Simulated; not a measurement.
System: fluorite-type PbF₂, space group Fm-3m, 3 atoms in the primitive cell, relaxed with r2SCAN; cubic a = 5.921 Å. Starting point: PBE, built-in PAW set, no spin polarisation, no spin-orbit coupling, 4×4×4 k mesh, 420 eV cutoff, fixed occupations. Many-body step: G0W0 with empty bands 154, screening cutoff 120 eV and frequency treatment contour deformation.

In PBE the smallest gap over these k points is 4.42 eV, with direct gaps of 4.57 eV at X, 5.06 eV at L and 6.07 eV at W.

What does G0W0 give?

Over the k points that were corrected, the smallest gap goes from 4.42 eV in PBE (W to X) to 6.27 eV in G0W0 (W to X), a change of +1.85 eV (+42 %). Counted from the valence top, the lowest empty level moves by +1.85 eV at X, +1.92 eV at L and +2.08 eV at W; over the 7 points that were corrected the shifts run from +1.76 to +2.08 eV: a spread of 0.32 eV on a mean of 1.92 eV, so one scissor shift describes this level only roughly. The top filled level also moves against the valence top, by −0.14 eV at Γ. Down to 2.2 eV under the top, the filled levels drop by about 0.08 eV more for each eV of depth, so the valence band is stretched by about 8 %.

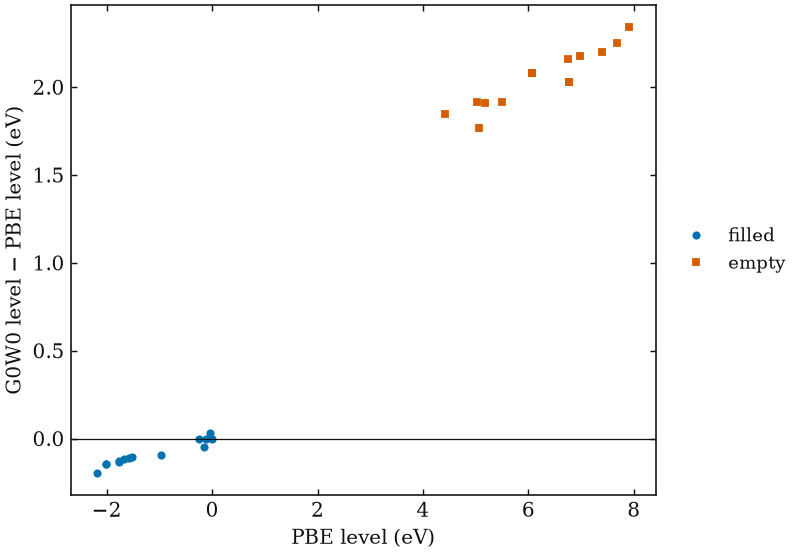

Change of each level from PBE to G0W0 against its PBE energy, both sets counted from their own valence top.

```csv
k point,PBE direct gap (eV),G0W0 direct gap (eV)
X,4.57,6.46
L,5.06,6.95
W,6.07,8.14
```

The k mesh is coarse (spacing up to 0.46 Å⁻¹), so the values aren't converged. Spin-orbit coupling is left out, which matters for Pb. The cell was built by a generator and needn't be a form met in nature. Bands, cutoffs and mesh are finite, so these values aren't at the basis limit.

Cost: the run behind this (3 atoms in its input) took 19 s (wall time) on 4 threads of Intel Xeon at 2.5 GHz (Skylake/Cascade Lake), with a peak memory of 0.48 GiB. The command was `dft run input.yaml --threads 4 --pin off --max-ram 7372MiB --backend cpu --events-out ev --progress --plain --runs-dir out`. The host was shared with other jobs. The program was a development build.
